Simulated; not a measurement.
System: MgSe.

Computed with an electronic-structure code: relaxed lattice of one prototype by several density functionals, zero stress, symmetry kept, spin-unpolarised plane waves.

| setting | value |
| --- | --- |
| prototype | wurtzite |
| atoms in cell | 4 |
| periodic directions | 3 |

Describe the result: the volume per atom by functional. The cases: PBE; LDA; r2SCAN; PBEsol.

The least value, 25.307 Å³, is that of LDA, and the largest, 26.934 Å³, that of PBE.

| functional | volume per atom (Å³) | lattice constant a (Å) | lattice constant c (Å) |
| --- | --- | --- | --- |
| PBE | 26.934 | 4.258 | 6.863 |
| LDA | 25.307 | 4.172 | 6.715 |
| r2SCAN | 26.300 | 4.223 | 6.812 |
| PBEsol | 26.148 | 4.219 | 6.786 |

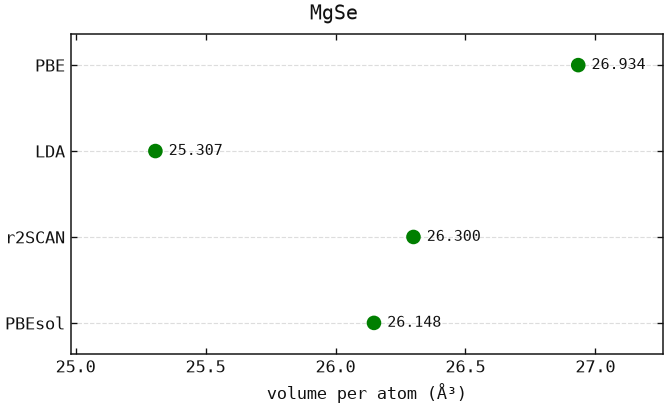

Cost: 4 timed runs behind this (inputs of 4 atoms) took 14 to 45 s of wall time each, on 2 threads of Arm Neoverse N1. The hosts were shared, and the program was a development build.
